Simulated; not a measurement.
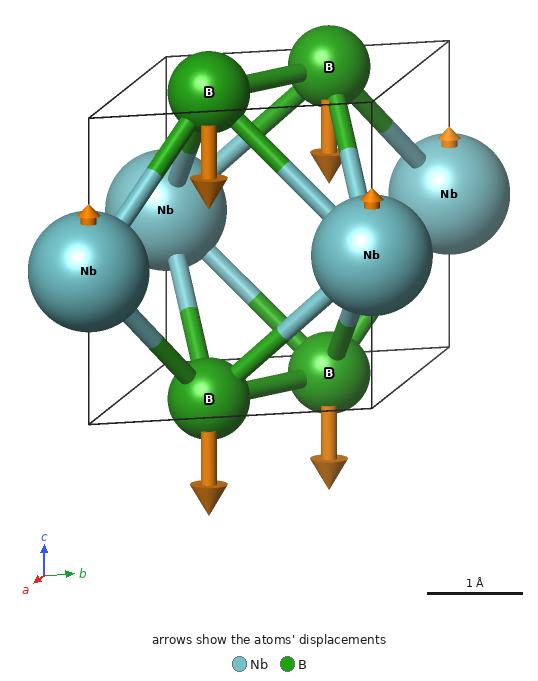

Normal modes of a crystal of NbB2 (a generated structure), space group P6/mmm (No. 191), at the zone centre. The optical levels lie at 412 (×2), 470, 543, 786 (×2) cm⁻¹. One mode is drawn. The orange arrows are the displacements of the atoms (eigenvector over the root of the mass), of arbitrary overall length and sign. A ball-and-stick model of the cell of the calculation, seen slightly off an axis.

These are results of an electronic-structure code, DFT PBE, scalar-relativistic, plane waves, PAW, not measurements. Set-up: plane-wave cutoff 420 eV; k-point mesh 18 × 18 × 14; occupations fermi dirac; smearing width 0.15 eV; no spin polarisation.

The frequencies depend somewhat on the k-mesh and the smearing.

Which of these frequencies is the drawn mode's?

Answer. The level at 470 cm⁻¹. This is the A₂u mode, optical level 2 of 4, counted from below, infrared-active by symmetry. The B sublattice moves against the Nb sublattice, along c; the kinetic energy is shared as B 81 %, Nb 19 %. In this calculation the crystal has no gap, so free carriers would screen its infrared response.

The PBE phonon run behind this needed 2 min of wall time on one thread of Arm Neoverse V1, with a peak memory of 1.1 GiB. Command: `dft run input.yaml --threads 1 --pin off --max-ram 2048MiB --backend cpu --events-out ev --progress --plain --runs-dir out`. The host was shared with other jobs. The program was a development build.
